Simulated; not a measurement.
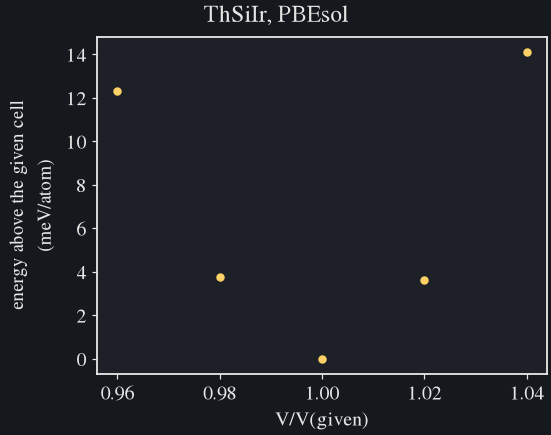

Plotted: energy above the given cell against V/V(given) for ThSiIr, space group P-6m2 (No. 187) (cell built by us, not taken from a database).

Cell as given: a = 4.194 Å, b = 4.194 Å, c = 4.004 Å, α = 90.00°, β = 90.00°, γ = 120.00°; 3 atoms.

How it was computed, with an electronic-structure code: plane-wave density functional theory, PAW datasets, Gaussian smearing 0.05 eV: equation of state, the given cell scaled in volume with shape and atoms relaxed at each volume (as far as symmetry leaves them free). Level: PBEsol, no spin polarisation.

- PAW set: soft_2
- wave cutoff: 420 eV
- k mesh: 8×8×8
- symmetry use: detected

V(given) is 20.33 Å³/atom.

The numbers behind the figure:

| V/V(given) | energy above the given cell (meV/atom) |
| --- | --- |
| 0.96 | 12.30 |
| 0.98 | 3.75 |
| 1.00 | 0.00 |
| 1.02 | 3.61 |
| 1.04 | 14.09 |

Limits of the calculation: no fit given, since scatter or the place of the minimum failed its tests.

Wall time of the runs with 3 atoms in the input, where recorded: PBEsol single point, 17 s; PBEsol fixed-volume relaxation (4 runs), 20 to 45 s each. They ran on 4 threads (processor not recorded). This isn't a like-for-like benchmark. The program was a development build.
